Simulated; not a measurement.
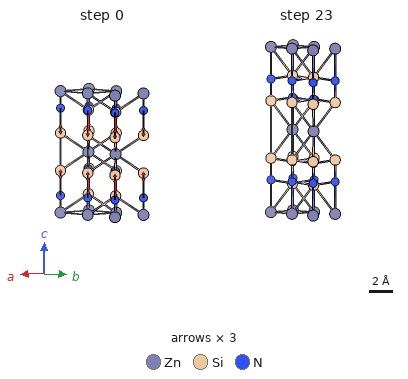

The structure of crystalline ZnSi₂N₂ (a generated structure, set up in I4/mmm) (coarse preliminary run) before (left) and after (right) a relaxation, at one scale. The red arrows give the displacements (the part carried along by the change of the cell is left out), 3 times their true length.

Style: ball-and-stick. Shown: the conventional cell (2 times the calculation's cell), repeated 1 × 2 × 1 with one cell outlined, from a free direction. Lengths and directions refer to the drawn axes.

Theory: DFT PBE, scalar-relativistic, plane waves, PAW.

Input
```yaml
crystal:
  lattice:
    - [-1.77015696, 1.77015696, 5.47644353]
    - [1.77015696, -1.77015696, 5.47644353]
    - [1.77015696, 1.77015696, -5.47644353]
  atoms:
    - { symbol: Zn, position: [0.0, 0.0, 0.0] }
    - { symbol: Si, position: [0.65471745, 0.65471745, 0.0] }
    - { symbol: Si, position: [0.34528255, 0.34528255, 0.0] }
    - { symbol: "N", position: [0.85929483, 0.85929483, 0.0] }
    - { symbol: "N", position: [0.14070517, 0.14070517, 0.0] }
basis:
  ecutwfc: 420
kpoints:
  mp_grid: { grid: [6, 6, 6] }
hamiltonian:
  xc: pbe
scf:
  occupations: { method: gaussian, width: 0.1 }
  lower_state_search: "off"
output:
  forces: true
  stress: true
  eigenvalues: true
relax:
  adjacent_minimum: "off"
  f_tol: 0.04
  max_steps: 70
  cell: { stress_tol: 0.4 }
```

Command:
```bash
dft run input.yaml --threads 1 --pin off --max-ram 2560MiB --backend cpu --events-out ev --progress --plain --runs-dir out
```

Summarise the run.

Answer. The largest moves relative to the cell, 0.81 Å, are those of N4 and N5. N5 goes along +c. By element the largest moves are N 0.81 Å, Si 0.28 Å. Zn stays in place. Cell: a = b 3.540 → 2.741 Å (−22.6 %), c 10.953 → 14.896 Å (+36.0 %). Volume −18.5 %. Near-neighbour distances that change, for instance: Zn1–N4 1.541 → 2.903 Å, Si2–Si2 3.540 → 2.741 Å, Si2–N5 2.508 → 1.963 Å, Si2–N4 2.241 → 1.957 Å. The space group stays I4/mmm (No. 139). After 19 accepted moves (23 points after the start) the energy has fallen by 6.666 eV per cell of the calculation. The largest force component goes from 14 to 0.0029 eV/Å. The pressure goes from 17.51 to 0.01 GPa. The line search rejected the trial step at point 14 of the run, counted from 0. At 3 points the geometry stayed and the basis and grid were re-selected for the new cell (energy shift of 0.176 eV per cell of the calculation at most each time). The run took 82 s on 1 thread of Intel(R) Xeon(R) Processor @ 2.70GHz (shared host), peak memory 0.39 GiB.
